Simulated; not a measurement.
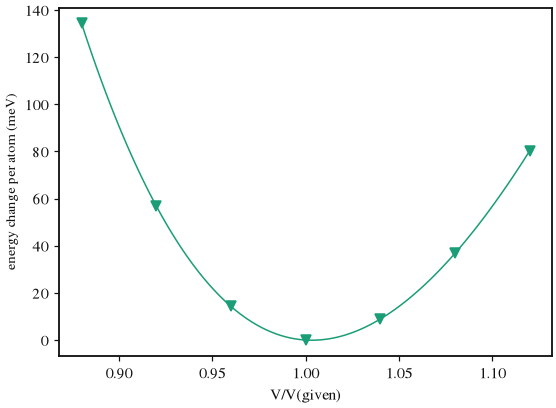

The picture above shows the energy change per atom against V/V(given) for Cr, space group Pm-3m (No. 221).

Structure:
```
CELL_PARAMETERS angstrom
2.35758 0.00000 0.00000
0.00000 2.35758 0.00000
0.00000 0.00000 2.35758
ATOMIC_POSITIONS crystal
Cr 0.00000 0.00000 0.00000
```

How it was computed, with an electronic-structure code: plane-wave DFT, scalar-relativistic PAW made under PBE with cores redone for the functional, no dispersion; the given relaxed cell is scaled uniformly, energy at zero smearing counts from the unscaled cell, pressure at the given Fermi-Dirac smearing is positive in compression. Level: RPBE, no spin polarisation.

wave cutoff 420 eV; smearing width 0.1 eV; k mesh 15×15×15.

V(given) is 13.10 Å³/atom.

From this curve and the settings, what does the calculation give for the pressure at the same points?

The pressure falls from 30.05 GPa at V/V(given) 0.88 to −15.21 GPa at 1.12, and changes sign near 1.00.

```csv
V/V(given),pressure (GPa)
0.88,30.05
0.92,18.21
0.96,8.57
1.00,0.72
1.04,-5.70
1.08,-10.94
1.12,-15.21
```

Caveats: held non-magnetic: a magnetic state may lie lower.

Timing: 7 timed runs behind this (RPBE equation of state) needed 0.6 to 1.1 s of wall time each (median 0.69 s), on 2 threads (processor not recorded). The program was a development build.
